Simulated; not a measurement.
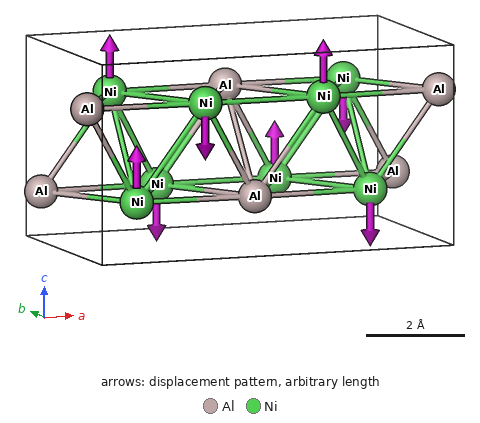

One vibrational mode of crystalline AlNi2 (a generated structure) at the zone centre. Displacements are drawn as purple arrows; their common scale and sign are arbitrary. The picture is a ball-and-stick view of the conventional cell (2 times the calculation's cell), seen from a free direction. Lengths and directions refer to the drawn axes.

Theory: DFT PBE, scalar-relativistic, plane waves, PAW.

Input
```yaml
crystal:
  lattice:
    - [3.8686887517, -2.1840421623, 0.0]
    - [3.8686887517, 2.1840421623, 0.0]
    - [0.0, 0.0, 4.1635543875]
  atoms:
    - { symbol: Al, position: [0.1960321805, 0.8039678195, 0.25] }
    - { symbol: Al, position: [0.8039678195, 0.1960321805, 0.75] }
    - { symbol: Ni, position: [0.5103085192, 0.1538734612, 0.25] }
    - { symbol: Ni, position: [0.8461265388, 0.4896914808, 0.25] }
    - { symbol: Ni, position: [0.1538734612, 0.5103085192, 0.75] }
    - { symbol: Ni, position: [0.4896914808, 0.8461265388, 0.75] }
basis:
  ecutwfc: 420
kpoints:
  mp_grid: { grid: [10, 10, 10] }
hamiltonian:
  xc: pbe
scf:
  occupations: { method: fermi_dirac, width: 0.15 }
output:
  eigenvalues: true
phonons:
  method: dfpt
  eigenvectors: true
  qmesh: [2, 2, 2]
  temperatures: { t_max: 1000, t_step: 100 }
  qpath:
    path:
      - [[0.0, 0.0, 0.0], [0.5, 0.5, 0.0], [0.32967727, 0.67032273, 0.0]]
      - [[-0.32967727, 0.32967727, 0.0], [0.0, 0.0, 0.0], [0.0, 0.0, 0.5], [-0.32967727, 0.32967727, 0.5]]
      - [[0.32967727, 0.67032273, 0.5], [0.5, 0.5, 0.5], [0.5, 0.5, 0.0]]
      - [[0.0, 0.0, 0.0], [0.0, 0.5, 0.0], [0.0, 0.5, 0.5], [0.0, 0.0, 0.5], [0.5, 0.5, 0.5]]
    npoints: 8
```

Run as
```bash
dft run input.yaml --threads 4 --pin off --max-ram 8192MiB --backend cpu --events-out ev --progress --plain --runs-dir out
```

The frequencies depend somewhat on the k-mesh and the smearing.

Q: What mode is this, and where does it lie in the spectrum?

A: This is the B₂g mode at 191 cm⁻¹, optical level 4 of 15, counted from below, Raman-active by symmetry. The Al atoms stay at rest; all motion is along c; atoms of one kind move against one another, with no net shift of their sublattice.

The PBE phonon run behind this took 25 min (wall time) on 4 threads of Arm Neoverse V1, with a peak memory of 2.9 GiB. The host was shared, and the program was a development build.
